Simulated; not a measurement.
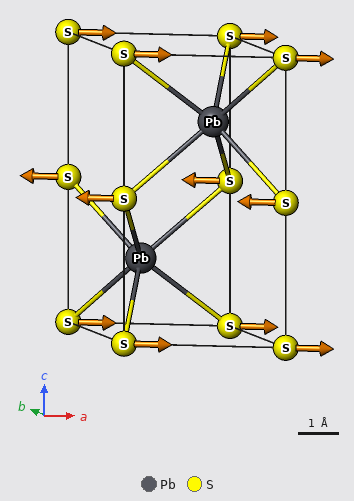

One vibrational mode of a crystal of PbS (a generated structure) at the zone centre. The orange arrows are the displacements of the atoms (eigenvector over the root of the mass), of arbitrary overall length and sign. The picture is a ball-and-stick view of the cell of the calculation, seen slightly off an axis.

The calculation used DFT PBE, scalar-relativistic, plane waves, PAW.

Input file:
```yaml
crystal:
  lattice:
    - [4.1266729647, 2.89e-08, 0.0]
    - [-2.0633365074, 3.5738036061, 0.0]
    - [0.0, 0.0, 7.3569321771]
  atoms:
    - { symbol: Pb, position: [0.6666666667, 0.3333333333, 0.75] }
    - { symbol: Pb, position: [0.3333333333, 0.6666666667, 0.25] }
    - { symbol: S, position: [0.0, 0.0, 0.0] }
    - { symbol: S, position: [0.0, 0.0, 0.5] }
basis:
  ecutwfc: 420
kpoints:
  mp_grid: { grid: [12, 12, 6] }
hamiltonian:
  xc: pbe
scf:
  occupations: { method: fixed }
output:
  eigenvalues: true
phonons:
  method: dfpt
  eigenvectors: true
  qmesh: [2, 2, 1]
  temperatures: { t_max: 1000, t_step: 100 }
  qpath:
    path:
      - [[0.0, 0.0, 0.0], [0.5, 0.0, 0.0], [0.33333333, 0.33333333, 0.0], [0.0, 0.0, 0.0], [0.0, 0.0, 0.5], [0.5, 0.0, 0.5], [0.33333333, 0.33333333, 0.5], [0.0, 0.0, 0.5]]
      - [[0.5, 0.0, 0.5], [0.5, 0.0, 0.0]]
      - [[0.33333333, 0.33333333, 0.5], [0.33333333, 0.33333333, 0.0]]
    npoints: 8
```

Command:
```bash
dft run input.yaml --threads 1 --pin off --max-ram 3072MiB --backend cpu --events-out ev --progress --plain --runs-dir out
```

Frequencies are those without the non-analytic (LO–TO) term.

Question: Give the symmetry, activity and frequency of this mode.

Answer: This is the E₂u mode (doubly degenerate; one member of the set is drawn) at 127 cm⁻¹, optical level 5 of 6, counted from below (1 lower level is imaginary, so the structure is unstable), silent by symmetry (neither infrared- nor Raman-active). The Pb atoms stay at rest; atoms of one kind move against one another, with no net shift of their sublattice.

A run of the PBE phonon calculation behind this took 4.3 min on one thread of Intel Xeon 6975P-C (Granite Rapids), with a peak memory of 1.8 GiB. The host was shared, and the program was a development build.
